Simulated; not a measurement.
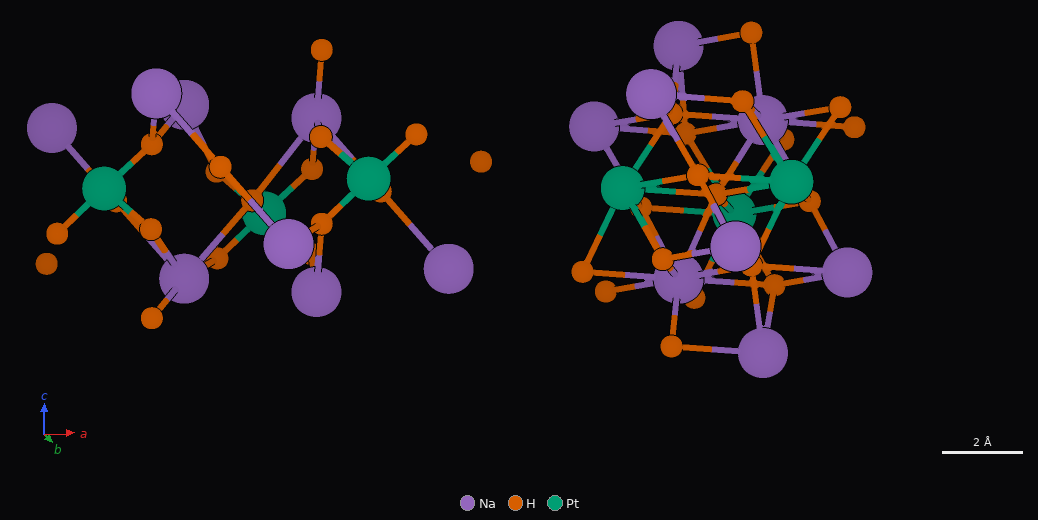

Two geometries of solid Na2H6Pt (built on the Ti2Si6Mo-21 type type), drawn at one scale. One is the start of a relaxation, the other its converged end. The picture is a ball-and-stick view of the atoms within 4.2 Å of the atom that moves most (axes of the conventional cell (2 times the calculation's cell)), seen from a free direction. Lengths and directions refer to the drawn axes.

Theory: DFT, PBEsol, plane waves, PAW. Settings: plane-wave cutoff 420 eV; k-point mesh 6 × 6 × 4; occupations fermi dirac; smearing width 0.03 eV; no spin polarisation; cell and atoms relaxed; force threshold 0.01 eV/Å; at most 120 steps.

Which one is relaxed?

Answer. The left one is the relaxed one. Over 35 accepted moves (41 points after the start) the energy falls by 954 meV per atom. The largest force component goes from 0.92 to 0.0041 eV/Å. Pressure: −12.04 GPa at the start and 0.01 GPa at the end. The line search rejected the trial steps at points 19, 37 of the run, counted from 0. The SCF was repeated 4 times at an unchanged geometry on a basis and grid sized afresh for the cell, which shifted the energy by 16.9 meV per atom at most. The largest moves relative to the cell, 0.89 Å, are those of H atoms. Largest moves by element: H 0.89 Å, Na 0.51 Å. Pt stays in place. The drawn cell changes as follows: a 4.304 → 6.745 Å (+56.7 %), b 7.460 → 7.586 Å (+1.7 %), c 5.956 → 4.447 Å (−25.3 %); the volume changes by +19.0 %. Some distances before and after: H–Na 2.449 → 4.360 Å, H–Pt 2.481 → 3.996 Å, H–Na 2.549 → 3.541 Å, H–Pt 2.494 → 1.648 Å. Among the angles between lasting bonds that change: H–Na–H 179.7° → 132.2°, H–Na–H 122.8° → 168.3°, H–Na–H 65.2° → 108.8°. The space group stays C222 (No. 21).

The PBEsol relaxation behind this (9 atoms in its input) took 1.9 min of wall time on 4 threads of Arm Neoverse V1, with a peak memory of 0.5 GiB. Command: `dft run input.yaml --threads 4 --pin off --max-ram 4608MiB --backend cpu --events-out ev --progress --plain --runs-dir out`. The host was shared, and the program was a development build.
